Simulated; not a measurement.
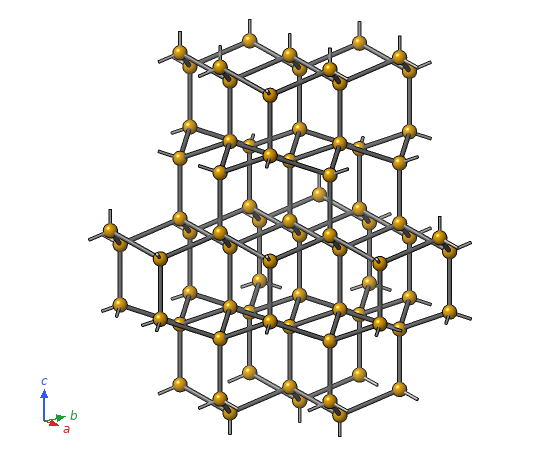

The picture shows a finite piece of the underlying net of a crystal structure, nodes on the atoms' positions. Nodes are coloured by topological kind. Short stubs are edges that leave the cut-out.

**Classify the net: periodicity, connectivity, name.**

A uninodal 4-connected, three-periodic net. It is the lon net, known from lonsdaleite, wurtzite and tridymite.

**Give point symbol and coordination sequence.**

6^6, sequence 4, 12, 25, 44.

Where the net comes from. CsO (space group P6_3mc, No. 186): the geometry relaxed with DFT PBE, scalar-relativistic, plane waves, PAW; the starting structure was generated, so it need not be a known form of this composition. Bonds are taken as Cs–O below 3.4 Å; no other contact counts. The graph is simplified in the usual way: terminal and isolated atoms are pruned, two-connected atoms become edges. Cs and O are 4-connected nodes.

Timing: the PBE cell relaxation behind this (4 atoms in its input) needed 12 min of wall time on one thread of Arm Neoverse V2, with a peak memory of 0.64 GiB. The host was shared, so the time is rough. The program was a development build.
